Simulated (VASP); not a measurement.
Ge: geometry relaxation (part 1 of 3)

Ge (P4/mmm, 3 atoms in the cell), computed with Kohn-Sham DFT of a periodic cell, revPBE with D2, VASP PAW PBE potentials, recommended, no spin polarisation (VASP 6.6.1).

The structure was built on a prototype by a generator; it need not be a known phase. It belongs to a series of runs on one base structure; here: dispersion = D2.

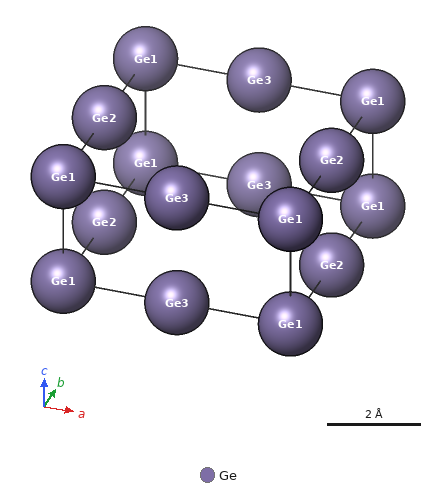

*The starting structure (spheres-only view of the cell of the calculation, seen at an oblique angle; atoms are numbered from 1 in the order of the input).*

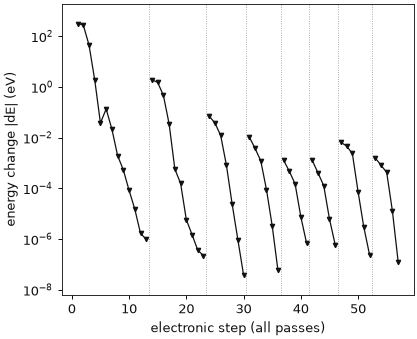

*Convergence of the self-consistent field: energy change |dE| against the electronic step. Each stretch between dotted lines is the SCF of one geometry step of a relaxation.*

The 8 ionic steps take 5 to 13 electronic steps each. The density is held fixed in the first few steps, and dE rises again when its update begins.

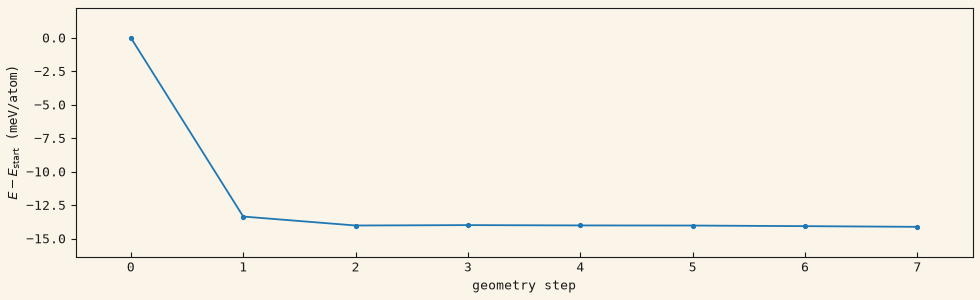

*Progress of the relaxation, step by step (steps are counted from 0).*

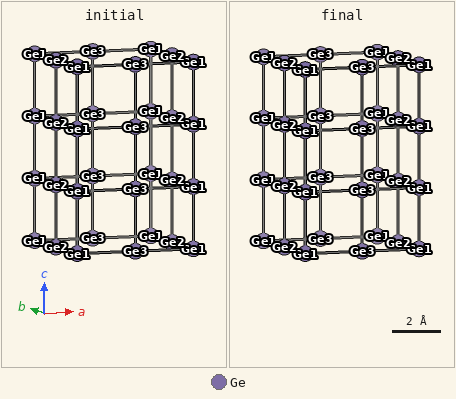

*Before (left) and after (right) the relaxation, at one scale (ball-and-stick view of the cell of the calculation, repeated 1 × 1 × 3, seen slightly off an axis).*

The atoms keep their places relative to the cell (all moves are under 0.005 Å). The volume changes by −5.3 %, with a = b 5.241 → 5.137 Å (−2.0 %), c 2.655 → 2.617 Å (−1.5 %). Among the contacts that change: Ge1–Ge2 2.620 → 2.568 Å, Ge1–Ge1 2.655 → 2.617 Å. The space group stays P4/mmm (No. 123). Over 7 geometry steps the energy falls by 14.1 meV per atom. All forces vanish by symmetry, so only the cell relaxes. (Atoms are counted from 1 in the order of the input.)

The input and output of the run follow.

### INCAR
```
  ALGO = Normal
  EDIFF = 1E-6
  EDIFFG = -0.02
  ENCUT = 600
  GGA = RE
  IBRION = 2
  ISIF = 3
  ISMEAR = -1
  IVDW = 1
  LASPH = T
  LCHARG = F
  LREAL = F
  LWAVE = F
  NELM = 100
  NSW = 40
  PREC = Accurate
  SIGMA = 0.05
```

### KPOINTS
```
k-points
0
Gamma
  5 5 10
```

### POSCAR
```
Ge
1.0
    5.2405800000      0.0000000000      0.0000000000
    0.0000000000      5.2405800000      0.0000000000
    0.0000000000      0.0000000000      2.6553600000
Ge
3
Direct
    0.0000000000      0.0000000000      0.0000000000
    0.0000000000      0.5000000000      0.0000000000
    0.5000000000      0.0000000000      0.0000000000
```

Launched with:
```bash
cat potpaw_PBE.64/Ge_d/POTCAR > POTCAR
mpirun -np 1 vasp_std > vasp.out
```

### OSZICAR
```
N       E                     dE             d eps       ncg     rms          rms(c)
DAV:   1     0.317405107671E+03    0.31741E+03   -0.24589E+04  1913   0.483E+03
DAV:   2     0.366951725614E+02   -0.28071E+03   -0.27800E+03  1832   0.712E+02
DAV:   3    -0.927014185930E+01   -0.45965E+02   -0.45467E+02  2119   0.196E+02
DAV:   4    -0.111970711169E+02   -0.19269E+01   -0.19179E+01  2038   0.472E+01
DAV:   5    -0.112353465672E+02   -0.38275E-01   -0.38245E-01  2210   0.718E+00    0.287E+00
DAV:   6    -0.110992606547E+02    0.13609E+00   -0.28751E-01  2419   0.117E+01    0.157E+00
DAV:   7    -0.110774044377E+02    0.21856E-01   -0.72768E-02  2139   0.338E+00    0.547E-01
DAV:   8    -0.110754280374E+02    0.19764E-02   -0.13443E-02  2619   0.244E+00    0.975E-02
DAV:   9    -0.110759636916E+02   -0.53565E-03   -0.41791E-03  2110   0.108E+00    0.546E-02
DAV:  10    -0.110760485299E+02   -0.84838E-04   -0.31578E-04  2457   0.369E-01    0.117E-02
DAV:  11    -0.110760638721E+02   -0.15342E-04   -0.11390E-04  2166   0.271E-01    0.579E-03
DAV:  12    -0.110760655596E+02   -0.16875E-05   -0.18439E-05  2101   0.132E-01    0.286E-03
DAV:  13    -0.110760665441E+02   -0.98450E-06   -0.45904E-06  1889   0.401E-02
   1 F= -.12615685E+02 E0= -.12608659E+02  d E =-.126157E+02
       N       E                     dE             d eps       ncg     rms          rms(c)
DAV:   1    -0.130146012893E+02   -0.19385E+01   -0.27681E+01  2145   0.869E+01    0.853E+00
DAV:   2    -0.115006259002E+02    0.15140E+01   -0.25026E+00  2279   0.301E+01    0.419E+00
DAV:   3    -0.110347135077E+02    0.46591E+00   -0.77198E-01  2435   0.152E+01    0.109E+00
DAV:   4    -0.109998957196E+02    0.34818E-01   -0.60617E-02  2184   0.659E+00    0.341E-01
DAV:   5    -0.110004713281E+02   -0.57561E-03   -0.10663E-02  2233   0.484E+00    0.124E-01
DAV:   6    -0.110006313166E+02   -0.15999E-03   -0.30483E-03  2146   0.822E-01    0.453E-02
DAV:   7    -0.110006371841E+02   -0.58675E-05   -0.27025E-04  2273   0.286E-01    0.125E-02
DAV:   8    -0.110006356663E+02    0.15178E-05   -0.27936E-05  2014   0.322E-01    0.274E-03
DAV:   9    -0.110006360354E+02   -0.36914E-06   -0.13209E-05  2196   0.680E-02    0.287E-03
DAV:  10    -0.110006358125E+02    0.22288E-06   -0.11195E-06  1250   0.849E-02
   2 F= -.12655745E+02 E0= -.12651267E+02  d E =-.400605E-01
       N       E                     dE             d eps       ncg     rms          rms(c)
DAV:   1    -0.110715461644E+02   -0.70910E-01   -0.77696E-01  2168   0.163E+01    0.133E+00
DAV:   2    -0.110334012504E+02    0.38145E-01   -0.55277E-02  2242   0.429E+00    0.674E-01
DAV:   3    -0.110210849298E+02    0.12316E-01   -0.23998E-02  2425   0.258E+00    0.148E-01
DAV:   4    -0.110202485535E+02    0.83638E-03   -0.16413E-03  2176   0.938E-01    0.575E-02
DAV:   5    -0.110202239835E+02    0.24570E-04   -0.24756E-04  2123   0.504E-01    0.213E-02
DAV:   6    -0.110202249420E+02   -0.95853E-06   -0.34390E-05  2261   0.192E-01    0.937E-03
DAV:   7    -0.110202249810E+02   -0.38938E-07   -0.76261E-06  2105   0.382E-02
   3 F= -.12657753E+02 E0= -.12652991E+02  d E =-.420681E-01
       N       E                     dE             d eps       ncg     rms          rms(c)
DAV:   1    -0.110309754249E+02   -0.10750E-01   -0.77514E-02  2161   0.509E+00    0.423E-01
DAV:   2    -0.110271335091E+02    0.38419E-02   -0.56433E-03  2227   0.137E+00    0.214E-01
DAV:   3    -0.110258987858E+02    0.12347E-02   -0.23903E-03  2424   0.812E-01    0.477E-02
DAV:   4    -0.110258083891E+02    0.90397E-04   -0.16847E-04  2177   0.295E-01    0.178E-02
DAV:   5    -0.110258050104E+02    0.33787E-05   -0.22417E-05  2069   0.153E-01    0.679E-03
DAV:   6    -0.110258049507E+02    0.59702E-07   -0.28384E-06  1509   0.543E-02
   4 F= -.12657666E+02 E0= -.12652804E+02  d E =-.419816E-01
       N       E                     dE             d eps       ncg     rms          rms(c)
DAV:   1    -0.110245231698E+02    0.12818E-02   -0.94246E-03  2161   0.176E+00    0.148E-01
DAV:   2    -0.110240487624E+02    0.47441E-03   -0.69217E-04  2219   0.482E-01    0.748E-02
DAV:   3    -0.110238975151E+02    0.15125E-03   -0.28848E-04  2426   0.285E-01    0.169E-02
DAV:   4    -0.110238898813E+02    0.76338E-05   -0.20286E-05  2158   0.106E-01    0.622E-03
DAV:   5    -0.110238905865E+02   -0.70523E-06   -0.29376E-06  1543   0.578E-02
   5 F= -.12657735E+02 E0= -.12652908E+02  d E =-.420500E-01
       N       E                     dE             d eps       ncg     rms          rms(c)
DAV:   1    -0.110226195097E+02    0.12704E-02   -0.81607E-03  2161   0.164E+00    0.137E-01
DAV:   2    -0.110222091668E+02    0.41034E-03   -0.60210E-04  2227   0.448E-01    0.694E-02
DAV:   3    -0.110220797016E+02    0.12947E-03   -0.24977E-04  2427   0.260E-01    0.158E-02
DAV:   4    -0.110220733666E+02    0.63350E-05   -0.18732E-05  2167   0.947E-02    0.554E-03
DAV:   5    -0.110220739717E+02   -0.60514E-06   -0.18240E-06  1328   0.464E-02
   6 F= -.12657762E+02 E0= -.12652967E+02  d E =-.420769E-01
       N       E                     dE             d eps       ncg     rms          rms(c)
DAV:   1    -0.110287388895E+02   -0.66655E-02   -0.12347E-01  1997   0.323E+00    0.463E-01
DAV:   2    -0.110240601282E+02    0.46788E-02   -0.74016E-03  2048   0.122E+00    0.286E-01
DAV:   3    -0.110216620929E+02    0.23980E-02   -0.65745E-03  2193   0.919E-01    0.327E-02
DAV:   4    -0.110217363030E+02   -0.74210E-04   -0.11016E-03  1953   0.383E-01    0.224E-02
DAV:   5    -0.110217393052E+02   -0.30022E-05   -0.37721E-05  2052   0.711E-02    0.497E-03
DAV:   6    -0.110217395510E+02   -0.24576E-06   -0.13789E-06  1248   0.163E-02
   7 F= -.12657899E+02 E0= -.12653054E+02  d E =-.137021E-03
       N       E                     dE             d eps       ncg     rms          rms(c)
DAV:   1    -0.110233336580E+02   -0.15944E-02   -0.22022E-02  2022   0.136E+00    0.195E-01
DAV:   2    -0.110225010867E+02    0.83257E-03   -0.13085E-03  2080   0.535E-01    0.121E-01
DAV:   3    -0.110220742534E+02    0.42683E-03   -0.11760E-03  2200   0.389E-01    0.138E-02
DAV:   4    -0.110220869578E+02   -0.12704E-04   -0.19923E-04  1946   0.168E-01    0.944E-03
DAV:   5    -0.110220870866E+02   -0.12873E-06   -0.69823E-06  1956   0.311E-02
   8 F= -.12658051E+02 E0= -.12653250E+02  d E =-.289268E-03
```

### Parts of OUTCAR
```
EDIFF = 1E-6
   EDIFFG = -0.02
   ENCUT = 600
   GGA = RE
   IBRION = 2
   ISIF = 3
   ISMEAR = -1
   IVDW = 1
   LASPH = T
   LREAL = F
   NELM = 100
   NSW = 40
   PREC = Accurate
  IVDW =   1
  VDW_C6 =   17.100 Jnm^6/mol
  VDW_R0 =    1.727 A
  VDW_RADIUS =    50.000 A
  VDW_S6 =     1.250
  VDW_SR =     1.000
  VDW_D =    20.000

 ion  position               nearest neighbor table
   1  0.000  0.000  0.000-   2 2.62   3 2.62   2 2.62   3 2.62
   2  0.000  0.500  0.000-   1 2.62   1 2.62
   3  0.500  0.000  0.000-   1 2.62   1 2.62

  LATTYP: Found a simple tetragonal cell.
 ALAT       =     5.2405800000
 C/A-ratio  =     0.5066920074

  Lattice vectors:

 A1 = (   5.2405800000,   0.0000000000,   0.0000000000)
 A2 = (   0.0000000000,   5.2405800000,   0.0000000000)
 A3 = (   0.0000000000,   0.0000000000,   2.6553600000)

Analysis of symmetry for initial positions (statically):
=====================================================================
 Subroutine PRICEL returns:
 Original cell was already a primitive cell.

 Routine SETGRP: Setting up the symmetry group for a
 simple tetragonal supercell.

 Subroutine GETGRP returns: Found 16 space group operations
 (whereof 16 operations were pure point group operations)
 out of a pool of 16 trial point group operations.

The static configuration has the point symmetry D_4h.

Analysis of symmetry for dynamics (positions and initial velocities):
=====================================================================
 Subroutine PRICEL returns:
 Original cell was already a primitive cell.

 Routine SETGRP: Setting up the symmetry group for a
 simple tetragonal supercell.

 Subroutine GETGRP returns: Found 16 space group operations
 (whereof 16 operations were pure point group operations)
 out of a pool of 16 trial point group operations.

The dynamic configuration has the point symmetry D_4h.

 Subroutine INISYM returns: Found 16 space group operations
 (whereof 16 operations are pure point group operations),
 and found     1 'primitive' translations

----------------------------------------------------------------------------------------

                                     Primitive cell

  volume of cell :      72.9260

  direct lattice vectors                    reciprocal lattice vectors
     5.240580000  0.000000000  0.000000000     0.190818574  0.000000000  0.000000000
     0.000000000  5.240580000  0.000000000     0.000000000  0.190818574  0.000000000
     0.000000000  0.000000000  2.655360000     0.000000000  0.000000000  0.376596770

  length of vectors
     5.240580000  5.240580000  2.655360000     0.190818574  0.190818574  0.376596770

  position of ions in fractional coordinates (direct lattice)
     0.000000000  0.000000000  0.000000000
     0.000000000  0.500000000  0.000000000
     0.500000000  0.000000000  0.000000000

  ion indices of the primitive-cell ions
   primitive index   ion index
                 1           1
                 2           2
                 3           3

----------------------------------------------------------------------------------------

 KPOINTS: k-points

Automatic generation of k-mesh.
 Grid dimensions read from file:
 generate k-points for:    5    5   10

 Generating k-lattice:

  Cartesian coordinates                     Fractional coordinates (reciprocal lattice)
     0.038163715  0.000000000  0.000000000     0.200000000  0.000000000  0.000000000
     0.000000000  0.038163715  0.000000000     0.000000000  0.200000000  0.000000000
     0.000000000  0.000000000  0.037659677     0.000000000  0.000000000  0.100000000

  Length of vectors
     0.038163715  0.038163715  0.037659677

  Shift w.r.t. Gamma in fractional coordinates (k-lattice)
     0.000000000  0.000000000  0.000000000

 Subroutine IBZKPT returns following result:
 ===========================================

 Found     36 irreducible k-points:

 Following reciprocal coordinates:
            Coordinates               Weight
  0.000000  0.000000  0.000000      1.000000
  0.200000  0.000000  0.000000      4.000000
  0.400000  0.000000  0.000000      4.000000
  0.200000  0.200000  0.000000      4.000000
  0.400000  0.200000  0.000000      8.000000
  0.400000  0.400000  0.000000      4.000000
  0.000000  0.000000  0.100000      2.000000
  0.200000  0.000000  0.100000      8.000000
  0.400000  0.000000  0.100000      8.000000
  0.200000  0.200000  0.100000      8.000000
  0.400000  0.200000  0.100000     16.000000
  0.400000  0.400000  0.100000      8.000000
  0.000000  0.000000  0.200000      2.000000
  0.200000  0.000000  0.200000      8.000000
  0.400000  0.000000  0.200000      8.000000
  0.200000  0.200000  0.200000      8.000000
  0.400000  0.200000  0.200000     16.000000
  0.400000  0.400000  0.200000      8.000000
  0.000000  0.000000  0.300000      2.000000
  0.200000  0.000000  0.300000      8.000000
  0.400000  0.000000  0.300000      8.000000
  0.200000  0.200000  0.300000      8.000000
  0.400000  0.200000  0.300000     16.000000
  0.400000  0.400000  0.300000      8.000000
 [... further k-points ...]
   k-points           NKPTS =     36   k-points in BZ     NKDIM =     36   number of bands    NBANDS=     25
   number of dos      NEDOS =    301   number of ions     NIONS =      3
   total plane-waves  NPLWV =  42336
   dimension x,y,z NGX =    42 NGY =   42 NGZ =   24
   dimension x,y,z NGXF=    84 NGYF=   84 NGZF=   48
   ions per type =               3
   NGX,Y,Z   is equivalent  to a cutoff of  13.32, 13.32, 15.03 a.u.
   NGXF,Y,Z  is equivalent  to a cutoff of  26.65, 26.65, 30.05 a.u.
 SYSTEM =  unknown system
   PREC   = accura    normal or accurate (medium, high low for compatibility)
   ISTART =      0    job   : 0-new  1-cont  2-samecut
   ICHARG =      2    charge: 1-file 2-atom 10-const
   ISPIN  =      1    spin polarized calculation?
   LNONCOLLINEAR =      F non collinear calculations
   LSORBIT =      F    spin-orbit coupling
   LASPH  =      T    aspherical Exc in radial PAW
   ENCUT  =  600.0 eV  44.10 Ry    6.64 a.u.  10.47 10.47  5.30*2*pi/ulx,y,z
   NELM   =    100;   NELMIN=  2; NELMDL= -5     # of ELM steps
   EDIFF  = 0.1E-05   stopping-criterion for ELM
   LREAL  =      F    real-space projection
   EDIFFG = -.2E-01   stopping-criterion for IOM
   NSW    =     40    number of steps for IOM
   IBRION =      2    ionic relax: 0-MD 1-quasi-New 2-CG
   NFREE  =      1    steps in history (QN), initial steepest desc. (CG)
   ISIF   =      3    stress and relaxation
   ISYM   =      2    0-nonsym 1-usesym 2-fastsym
   POTIM  = 0.5000    time-step for ionic-motion
   TEBEG  =    0.0;   TEEND  =   0.0 temperature during run
   PSTRESS=    0.0 pullay stress
   NELECT =      42.0000    total number of electrons
   NUPDOWN=      -1.0000    fix difference up-down
   EMIN   =  10.00;   EMAX   =-10.00  energy-range for DOS
   EFERMI =   0.00;   METHOD = LEGACY
   ISMEAR =    -1;   SIGMA  =   0.05  broadening in eV -4-tet -1-fermi 0-gaus
   EFERMI_NEDOS =   21; number of points for ismear=-14 and -15
   IALGO  =     38    algorithm
   IMIX   =      4    mixing-type and parameters
     AMIX     =   0.40;   BMIX     =  1.00
     AMIX_MAG =   1.60;   BMIX_MAG =  1.00
  volume/ion in A,a.u.               =      24.31       164.04
  Fermi-wavevector in a.u.,A,eV,Ry     =   1.362063  2.573926 25.241744  1.855216
  Thomas-Fermi vector in A             =   2.488585
   LORBIT       =      0    0 simple, 1 ext, 2 COOP (PROOUT), +10 PAW based schemes
   GGA     = RE    functional components
   LHFCALC =     F    Hartree Fock is set to
   AEXX    =    0.0000 exact exchange contribution
   IVDW    =     1    specifies the selected vdW correction
   LEPSILON=     F    determine dielectric tensor
   LRPA    =     F    only Hartree local field effects (RPA)
 conjugate gradient relaxation of ions
 non-spin polarized calculation
  energy-cutoff  :      600.00
  volume of cell :       72.93
 maximum number of plane-waves:      2450
 NGX is ok and might be reduce to    42
   NGX = 21   NGY = 21   NGZ = 11

--------------------------------------- Ionic step        1  -------------------------------------------

 number of electron      41.9999962 magnetization
```

Time and hardware: the revPBE+D2 cell relaxation behind this (3 atoms in its input) took 3.2 min on one MPI rank of Intel Xeon Platinum 8559C (Emerald Rapids). The host was shared with other jobs.
